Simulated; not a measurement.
Run report: Mg3O, single-point calculation

The run: single-point calculation of Mg3O (P4/mmm, 4 atoms in the cell). Method and program: DFT PBE, scalar-relativistic, plane waves, PAW, spin-polarised.

The structure was made by swapping elements on the sites of another compound; it need not be a known phase. It belongs to a series of runs on one base structure; here: Cu3Pd type (P4/mmm, No. 123). Figures and captions count atoms from 1; the log counts them from 0 in places.

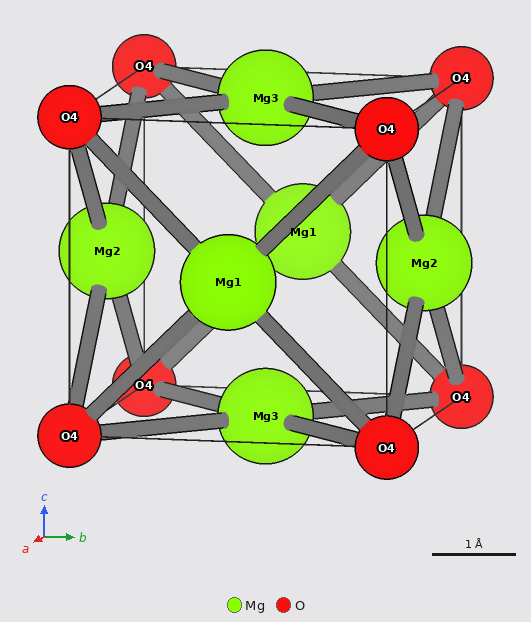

Fig. 1: The input geometry (ball-and-stick view of the cell of the calculation, seen slightly off an axis; atoms are numbered from 1 in the order of the input).

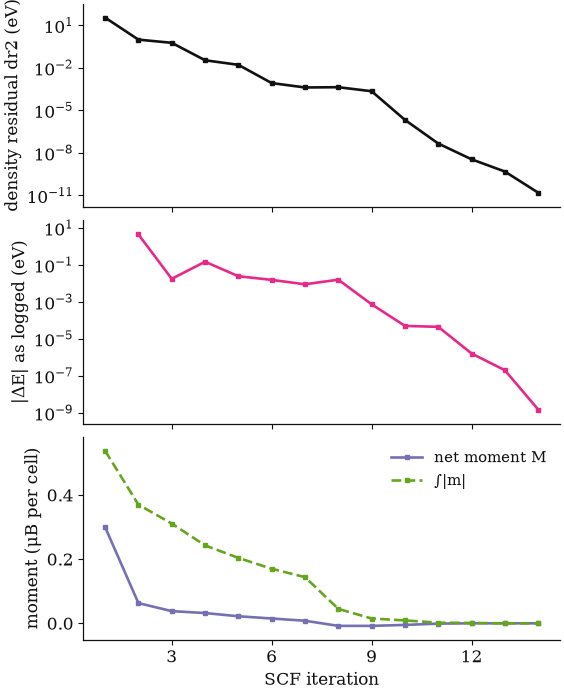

Fig. 2: Convergence of the self-consistent field: density residual dr2, size of the energy change and magnetic moment against the SCF iteration. The residual falls almost steadily, with no more than small rises. The net moment goes from 0.3 to 0.0 μB per cell, and ∫|m| falls to zero.

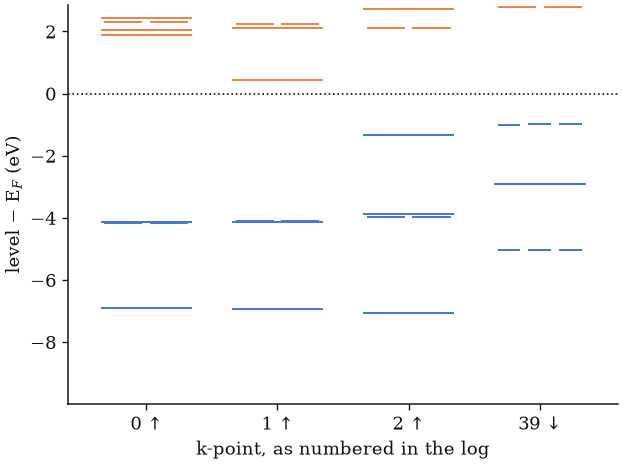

Fig. 3: Kohn–Sham levels near the Fermi level (dotted) at the few k-points that the log prints; levels within 0.02 eV of each other stand side by side. The system is metallic on the full mesh.

The input and output of the run follow.

**Input file**
```yaml
crystal:
  lattice:
    - [3.9438182316, 0.0, 0.0]
    - [0.0, 3.9438182316, 0.0]
    - [0.0, 0.0, 3.9032812846]
  atoms:
    - { symbol: Mg, position: [0.0, 0.5, 0.5] }
    - { symbol: Mg, position: [0.5, 0.0, 0.5] }
    - { symbol: Mg, position: [0.5, 0.5, 0.0] }
    - { symbol: O, position: [0.0, 0.0, 0.0], spin: 1.0 }
basis:
  ecutwfc: 420
kpoints:
  mp_grid: { grid: [6, 6, 6] }
hamiltonian:
  xc: pbe
scf:
  occupations: { method: gaussian, width: 0.1 }
  lower_state_search: "off"
output:
  forces: true
  stress: true
  eigenvalues: true
  populations: true
magnetization:
  spin_polarized: true
```

Launch command:
```bash
dft run input.yaml --threads 1 --pin off --max-ram 2560MiB --backend cpu --events-out ev --progress --plain --runs-dir out
```

**What the program printed**
```
Engine: dft, x86_64-unknown-linux-gnu
Pseudopotentials: kind: paw
Pseudopotential: Mg, paw, valence charge 10, recommended cutoff 420 eV (normal), Mg.paw
Pseudopotential: O, paw, valence charge 6, recommended cutoff 420 eV (normal), O.paw
Functional definition: PBE
  parameter kappa = 0.804
  parameter beta = 0.06672455060314922
  exchange = pbe_x(kappa = kappa, mu = beta*pi^2/3)
  correlation = pbe_c(beta = beta)
Crystal: 4 atoms, lattice volume = 60.710 Å³
Basis set: ecut = 420 eV, 1205 PW (Γ), exchange–correlation on 54×54×54 points (8 copies of the dense FFT grid, shifted against one another)
Bands: 23, of which v1, the nominal top of the filled ones, is band 18 counted from 1 (17 counted from 0)
Symmetry: 16 space group operations
Space group: P4/mmm (ITA 123), of the structure as read, at distance tolerance 3.9e-5 Å
Magnetic group: BNS 123.339 (UNI 999), of the structure as read, at distance tolerance 3.9e-5 Å
k-points: 40 of 216
Non-local potential: Mg, projectors of the file, l = 0: 3, l = 1: 2, l = 2: 1
Non-local potential: O, projectors of the file, l = 0: 2, l = 1: 2, l = 2: 1
PAW form: soft (Blöchl's): semilocal exchange-correlation on the pseudo side does not see the compensation charge
PAW one-centre angular grid: Mg, 110 points (default); XC on 64 Gauss nodes
PAW one-centre angular grid: O, 110 points (default); XC on 64 Gauss nodes
Initial density: superposition of atomic densities (chi_scale 0.1, normalization cell, long waves kept (reshape's long-wave potential 0.05 eV rms))
Starting moments: Σ|m| = 1 μB on 1 of 4 sites
Initial wavefunctions: pseudopotential atomic-orbital guess
Functional: x = pbe(κ = 0.804, μ = 0.2195149727645171), c = pbe(β = 0.06672455060314922)
SCF iter   1: F=—  HF=-6341.082404 eV  |F-HF|=—  |Δ(HF+E_count)|=         —  Δρ=1.25e-1 (↑1.25e-1 ↓8.15e-2)  dr2=3.50e1  dr2_m=2.89e-1  M=0.300 μB ∫|m|=0.538 μB  β_m=0.30  ethr=3.10e-3  ⟨swp⟩=5.8  Hψ=8415  notcnv=0
preconditioner: auto → Kerker (q_TF=auto, 2.501 Å⁻¹)  [metal: Δε(μ)=0.016 eV  Ē_g=8.140 eV  σ=0.100 eV  W_gap=0.09  n_scr=18 (ndim 8)  ℏωp=16.5 eV  f_vac=0.000  D(μ)=1.62/eV (n_scr^D=6)]
spin=Collinear: Kerker preconditioning applied to the charge; magnetization (m = ρ↑ − ρ↓) channel mixes plain (no charge-response kernel on spin).
SCF iter   2: F=—  HF=-6336.654131 eV  |F-HF|=—  |Δ(HF+E_count)|=    4.43e0  Δρ=2.82e-2 (↑2.82e-2 ↓2.53e-2)  dr2=9.80e-1  dr2_m=2.69e-1  M=0.063 μB ∫|m|=0.370 μB  β_m=0.30  ethr=3.10e-3  ⟨swp⟩=3.7  Hψ=3746  notcnv=0  defer=62
SCF iter   3: F=—  HF=-6336.636459 eV  |F-HF|=—  |Δ(HF+E_count)|=   1.77e-2  Δρ=2.23e-2 (↑2.01e-2 ↓2.23e-2)  dr2=5.84e-1  dr2_m=1.71e-1  M=0.038 μB ∫|m|=0.311 μB  β_m=0.30  ethr=2.72e-3  ⟨swp⟩=1.9  Hψ=2714  notcnv=0  defer=49
SCF iter   4: F=—  HF=-6336.488685 eV  |F-HF|=—  |Δ(HF+E_count)|=   1.48e-1  Δρ=1.66e-2 (↑1.66e-2 ↓1.39e-2)  dr2=3.44e-2  dr2_m=1.12e-1  M=0.032 μB ∫|m|=0.243 μB  β_m=0.30  ethr=1.62e-3  ⟨swp⟩=3.2  Hψ=3267  notcnv=0  defer=53
SCF iter   5: F=—  HF=-6336.513169 eV  |F-HF|=—  |Δ(HF+E_count)|=   2.45e-2  Δρ=1.18e-2 (↑1.17e-2 ↓1.18e-2)  dr2=1.63e-2  dr2_m=7.06e-2  M=0.022 μB ∫|m|=0.204 μB  β_m=0.30  ethr=9.55e-5  ⟨swp⟩=2.1  Hψ=3229  notcnv=0  defer=47
SCF iter   6: F=—  HF=-6336.528699 eV  |F-HF|=—  |Δ(HF+E_count)|=   1.55e-2  Δρ=9.17e-3 (↑8.81e-3 ↓9.17e-3)  dr2=8.44e-4  dr2_m=4.47e-2  M=0.015 μB ∫|m|=0.170 μB  β_m=0.30  ethr=4.52e-5  ⟨swp⟩=2.0  Hψ=3446  notcnv=0  defer=47
Mixer restart at iter 6: flushing history
spin-set hold released at iteration 6 (site moments contracting): the magnetisation degrees of freedom join the quasi-Newton model from the next iteration; the mixer history was flushed
SCF iter   7: F=—  HF=-6336.537657 eV  |F-HF|=—  |Δ(HF+E_count)|=   8.96e-3  Δρ=7.24e-3 (↑7.20e-3 ↓7.24e-3)  dr2=4.13e-4  dr2_m=2.88e-2  M=0.008 μB ∫|m|=0.144 μB  β_m=0.56  ethr=2.35e-6  ⟨swp⟩=3.0  Hψ=3383  notcnv=0  defer=45
SCF iter   8: F=—  HF=-6336.553582 eV  |F-HF|=—  |Δ(HF+E_count)|=   1.59e-2  Δρ=1.86e-3 (↑1.02e-3 ↓1.86e-3)  dr2=4.31e-4  dr2_m=1.15e-3  M=-0.008 μB ∫|m|=0.045 μB  β_m=0.65  ethr=1.15e-6  ⟨swp⟩=3.0  Hψ=3494  notcnv=0  defer=45
SCF iter   9: F=—  HF=-6336.554323 eV  |F-HF|=—  |Δ(HF+E_count)|=   7.41e-4  Δρ=5.11e-4 (↑5.11e-4 ↓2.41e-4)  dr2=2.24e-4  dr2_m=3.86e-5  M=-0.008 μB ∫|m|=0.015 μB  β_m=0.62  ethr=1.15e-6  ⟨swp⟩=2.1  Hψ=2368  notcnv=0  defer=45
SCF iter  10: F=—  HF=-6336.554373 eV  |F-HF|=—  |Δ(HF+E_count)|=   5.04e-5  Δρ=1.53e-4 (↑1.20e-4 ↓1.53e-4)  dr2=2.13e-6  dr2_m=9.45e-6  M=-0.005 μB ∫|m|=0.009 μB  β_m=0.81  ethr=6.23e-7  ⟨swp⟩=1.8  Hψ=2111  notcnv=0  defer=45
SCF iter  11: F=—  HF=-6336.554418 eV  |F-HF|=—  |Δ(HF+E_count)|=   4.48e-5  Δρ=2.32e-5 (↑2.32e-5 ↓2.24e-5)  dr2=4.57e-8  dr2_m=2.70e-7  M=-0.001 μB ∫|m|=0.002 μB  β_m=0.91  ethr=2.78e-10  ⟨swp⟩=6.6  Hψ=9812  notcnv=0
iter 12 did not close the SCF: its close was put off for a magnetic moment that had not settled (scf_convergence_deferred on its scf_iter line)
SCF iter  12: F=-6336.554420 eV  HF=-6336.554420 eV  |F-HF|=1.13e-7  |Δ(HF+E_count)|=   1.62e-6  Δρ=8.28e-6 (↑7.72e-6 ↓8.28e-6)  dr2=3.53e-9  dr2_m=3.43e-8  M=-0.000 μB ∫|m|=0.001 μB  β_m=0.95  ethr=1.27e-10  ⟨swp⟩=5.7  Hψ=7022  notcnv=0
iter 13 did not close the SCF: its close was put off for a magnetic moment that had not settled (scf_convergence_deferred on its scf_iter line)
SCF iter  13: F=-6336.554420 eV  HF=-6336.554420 eV  |F-HF|=7.09e-10  |Δ(HF+E_count)|=   2.02e-7  Δρ=8.78e-7 (↑8.78e-7 ↓7.80e-7)  dr2=4.83e-10  dr2_m=2.82e-10  M=-0.000 μB ∫|m|=0.000 μB  β_m=0.98  ethr=9.80e-12  ⟨swp⟩=2.5  Hψ=6340  notcnv=0
SCF iter  14: F=-6336.554420 eV  HF=-6336.554420 eV  |F-HF|=4.37e-11  |Δ(HF+E_count)|=   1.51e-9  Δρ=2.12e-7 (↑1.51e-7 ↓2.12e-7)  dr2=1.55e-11  dr2_m=1.46e-11  M=-0.000 μB ∫|m|=0.000 μB  ethr=1.34e-12  ⟨swp⟩=1.0  Hψ=4913  notcnv=0
WARN: the starting moments were not kept: the SCF closed with an absolute magnetisation of 9.3e-6 μB, where they sum to 1 μB in size (1 site). That is at most 0.1 of that sum. Measured as dr2_m measures the in/out step, that magnetisation stands 7.6e-12 eV from none, at or under the dr2_threshold of 1.0e-7 eV: it is no larger than a step whose dr2_m would equal this threshold. The system may hold no moment; this SCF shows only that its start led to no more than that. To try another start: raise the starting moments (crystal.atoms[].spin, magnetization.per_species, magnetization.initial_magnetization, or on a non-collinear deck that types none of these the spinor_matrix: blocks that start its atoms; where the total moment is fixed, keep their sum and leave initial_magnetization as it is; typed ones take the place of any that the run laid by itself, positive ones on a crystal's lanthanoids without a Hubbard term where scf.initial_density.shell_occupations: [] is typed) or, if the notice of its spin-set hold's release reads "site moments contracting" or "site moments show no strong build", lengthen the hold (scf.mixing.spin_hold: { on: { confirm: 4 } }). Each may lead to a state that holds a moment. A second SCF, from the converged charge density, with the starting moments and any scf.initial_density.shell_occupations laid on it anew, would have followed, and was not run: the deck does not ask for one (magnetization.retry_lost_moments is false, the default). To let it run, set magnetization.retry_lost_moments: true and run the deck again, where that key's refused combinations let it; where memory then withholds it, that run's warning says so.
SCF 1 converged in 14 iterations: F = -6336.554420 eV  dr2 = 1.55e-11
  greatest PAW one-centre occupation: 1.000 electrons in one spin orbital (limit 2), on the Mg atom at site 2 (counted from 0), in its partial waves of l = 0
SCF converged after 14 iterations
Magnetization: -0.0000 μB (18.0000 up, 18.0000 down)
Absolute magnetization: 0.0000 μB (∫|ρ↑−ρ↓|, with the PAW one-centre terms)
Spin contamination: 0.0000 ħ² per cell (⟨S²⟩ above its minimum at these occupations)
Per-site moments (μB) at R_I (Å): [(-8.189268359011229e-7, 1.144442334111585), (-8.189268359311824e-7, 1.144442334111585), (4.987092707530868e-7, 1.144442334111585), (-1.361993906462177e-6, 1.144442334111585)]
Free energy (F): -6336.554420 eV
Harris-Foulkes:  -6336.554420 eV  (|F-HF|=4.37e-11)
Internal energy: -6336.547744 eV  (E = F + TS)
E sigma→0 (E₀):  -6336.551082 eV
Entropy (-TS):   -0.006676 eV (-1.669 meV/atom)
Fermi energy:    8.477414 eV
--- Per-component energies (eV) ---
  E_band       = -1012.694211
  E_kinetic    = 400.228974
  E_local      = -4789.954064  (includes V_loc(G=0)·N_el)
  E_nonlocal   = 336.293896
  E_hartree    = 1682.268946
  E_xc         = -161.492159
  E_vxc        = -207.380544  (∫ρ·V_xc dr)
  E_paw        = -1033.064989  (= ΣΔE_a)
  E_vpaw       = -116.422730  (= ΣTr[D̂ρ^β])
  E_aug_tail   = 0.002205  (compensation charges beyond the density's cutoff)
  E_ewald      = -2770.830553
  E_smearing   = -0.006676  (= −TS)
  E_closure    = -0.000000  (closes the sum)
  Σ components = -6336.554420   (vs F -6336.554420, Δ=0.00e0)
--- Forces (eV/Å), atoms counted from 1 ---
  atom   1  Mg     0.00000000     0.00000000     0.00000000
  atom   2  Mg     0.00000000    -0.00000000    -0.00000000
  atom   3  Mg     0.00000000    -0.00000000    -0.00000000
  atom   4  O      0.00000000     0.00000000     0.00000000
  max |Σ_I F_I| component: 1.14e-28 eV/Å
--- Stress (GPa, compression-positive) ---
        9.606832      -0.000000       0.000000
       -0.000000       9.606832      -0.000000
        0.000000      -0.000000       9.520463
  P = ⅓ Tr σ = 9.5780 GPa (95.780 kbar)
--- Band table (eV; the first three rows and the last of 80) ---
  k-point 0 ↑: bands = ["-68.1975", "-68.1808", "-68.1707", "-34.9910", "-34.9910", "-34.9895", "-34.9414", "-34.9353", "-34.9353", "-34.8946", "-34.8946", "-34.8884", "-9.8435", "1.5602", "4.3048", "4.3048", "4.3557", "10.3662", "10.5139", "10.7847", "10.7847", "10.9149", "12.1962"]
  k-point 1 ↑: bands = ["-68.1966", "-68.1807", "-68.1716", "-34.9875", "-34.9875", "-34.9840", "-34.9418", "-34.9355", "-34.9355", "-34.8978", "-34.8978", "-34.8948", "-9.8197", "1.5297", "4.3382", "4.3636", "4.3636", "8.9108", "10.5950", "10.7265", "10.7265", "11.6318", "13.9608"]
  k-point 2 ↑: bands = ["-68.1946", "-68.1807", "-68.1736", "-34.9796", "-34.9796", "-34.9697", "-34.9424", "-34.9362", "-34.9362", "-34.9110", "-34.9049", "-34.9049", "-9.7715", "1.4093", "4.4878", "4.4878", "4.6090", "7.1549", "10.5735", "10.5735", "11.1881", "12.7535", "14.3110"]
  k-point 39 ↓: bands = ["-68.1870", "-68.1870", "-68.1747", "-35.0162", "-34.9883", "-34.9856", "-34.9856", "-34.9104", "-34.9025", "-34.9025", "-34.8964", "-34.8843", "-9.6314", "3.4413", "3.4542", "3.4542", "5.5779", "7.4743", "7.4847", "7.4847", "11.2685", "11.2685", "11.3879"]
--- Löwdin populations: 4 sites ---
  site symbol       q [e]    m [muB]
     0     Mg      9.2755    -0.0000
     1     Mg      9.2755    -0.0000
     2     Mg      9.2855     0.0000
     3      O      7.2017    -0.0000
  spilling = 0.026716 (of n_electrons = 36.000000)
```

**File populations.tsv**
```
# site	symbol	l	j	q_up	q_dn
# orbitals = lowdin
# n_electrons = 36.000000
# spilling = 0.026716
0	Mg	0_2S	-	0.998988	0.998988
0	Mg	0_3S	-	0.638842	0.638843
0	Mg	1_2P	-	2.999934	2.999934
1	Mg	0_2S	-	0.998988	0.998988
1	Mg	0_3S	-	0.638842	0.638843
1	Mg	1_2P	-	2.999934	2.999934
2	Mg	0_2S	-	0.998956	0.998956
2	Mg	0_3S	-	0.643845	0.643845
2	Mg	1_2P	-	2.999932	2.999932
3	O	0_2S	-	0.995872	0.995872
3	O	1_2P	-	2.604980	2.604981
```

**Results in brief**

- outcome: converged
- space group (tolerance 0.01 Å): P4/mmm (123)
- electrons treated: 36
- free energy: −6336.5544 eV
- Fermi energy: 8.477 eV
- gap on the k-point mesh: none (metallic)
- net moment of the cell: 0.00 μB
- integrated absolute moment: 0.00 μB
- pressure: 9.58 GPa
- largest force (length of the vector): under 0.001 eV/Å
- hardware: 1 thread of Intel Xeon @ 2.50GHz (Skylake/Cascade Lake), 192 GiB of memory available, shared host
- wall time: 18 s
- peak memory: 0.41 GiB

**Notes**

Warnings of the run: starting moments were lost or changed. The cell is under a pressure of 9.6 GPa at this level, so it is not at its volume of zero pressure.
